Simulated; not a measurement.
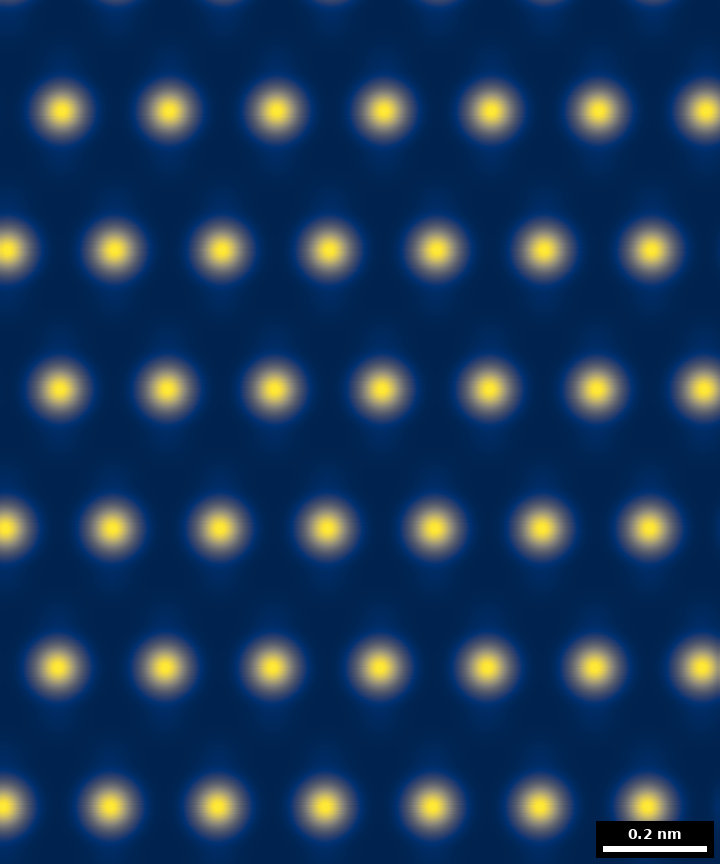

Dark-field STEM-like image of HfN (P6_3/mmc, No. 194) along [201]. Simulated incoherent Z contrast: every atom adds Z^1.8 spread by a probe of 0.59 Å full width; channelling and multiple scattering are left out. The display is stretched by a gamma of 0.65; percentages refer to the linear signal. A slight drift was added. Model: coordinates from a relaxation with the program, DFT PBEsol, scalar-relativistic, plane waves, PAW; the starting structure was generated, so it need not be a known form of this composition.

Describe what the image shows.

The columns repeat on a centred rectangular net of 2.09 × 5.41 Å (plane group c2mm). The brightest columns hold 2 Hf per repeat. The N columns make no clear peak of their own: they are too faint or too near a brighter column. The shortest distance between visible columns is 2.09 Å in projection (between Hf columns). Along the beam the structure repeats every 8.40 Å (by the cell; the image doesn't show it).

```json
{"column": "Hf", "atoms along the beam per repeat": "2 Hf", "peak brightness": "100 %"}
{"column": "N", "atoms along the beam per repeat": "1 N", "peak brightness": "<5 %"}
```

The PBEsol cell relaxation behind this (4 atoms in its input) needed 43 s on 4 threads (processor not recorded). The program was a development build.
